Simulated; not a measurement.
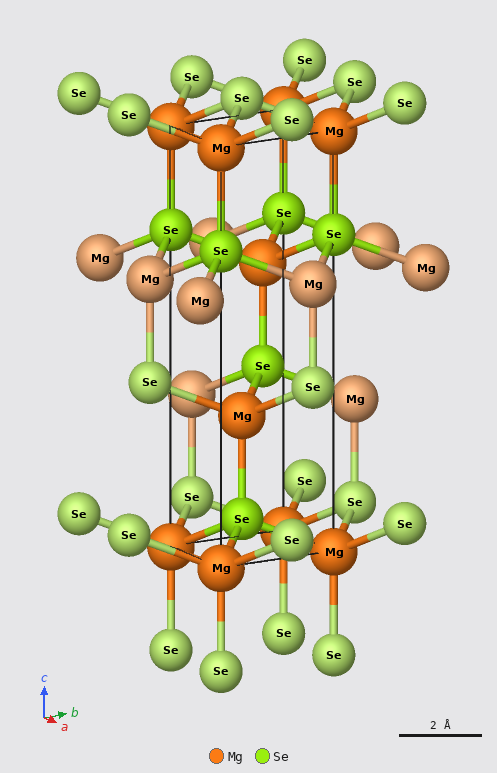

Structure drawing (ball-and-stick), viewed slightly off an axis. The lines enclose the conventional unit cell; boundary atoms appear with their images. Atoms just outside the outline that bond to atoms inside are added, in fainter colours.

MgSe, space group R3m (No. 160), a = 4.116 Å, b = 4.116 Å, c = 10.470 Å, α = 90.00°, β = 90.00°, γ = 120.00°. Origin of the cell: a structure type filled with these elements by a generator (whether the compound takes this form wasn't checked). The cell was then strained or its atoms displaced on purpose. It was the input of a calculation with the program.

This one geometry was computed with an electronic-structure code (DFT, plane waves, PAW) at three levels of theory: PBE, r2SCAN and HSE06. It was relaxed with r2SCAN and then strained.

How does the band gap change with the level of theory?

Answer. PBE: a gap of 2.65 eV, direct; r2SCAN: a gap of 3.34 eV, direct; HSE06: a gap of 3.63 eV, direct.

Collect the results in a table.

Answer.
| level | cutoff (eV) | k-mesh of the run's cell | gap (eV) | pressure (GPa) |
| --- | --- | --- | --- | --- |
| PBE | 420 | 8×8×8 | 2.65 | 2.5 |
| r2SCAN | 500 | 8×8×8 | 3.34 | 1.3 |
| HSE06 | 420 | 6×6×6 | 3.63 | 1.5 |

Gaps are taken on the k-mesh or band path of each run.

Wall-clock times with 2 atoms in the input: PBE single point, 2.7 s; r2SCAN single point, 6.3 s; HSE06 single point, 61 s. They ran on 4 threads of Intel Xeon Platinum 8375C (Ice Lake). Launch command: `dft run input.yaml --threads 4 --pin off --max-ram 3686MiB --backend cpu --events-out ev --progress --plain --runs-dir out`. This isn't a like-for-like benchmark. The hosts were shared, and the program was a development build.
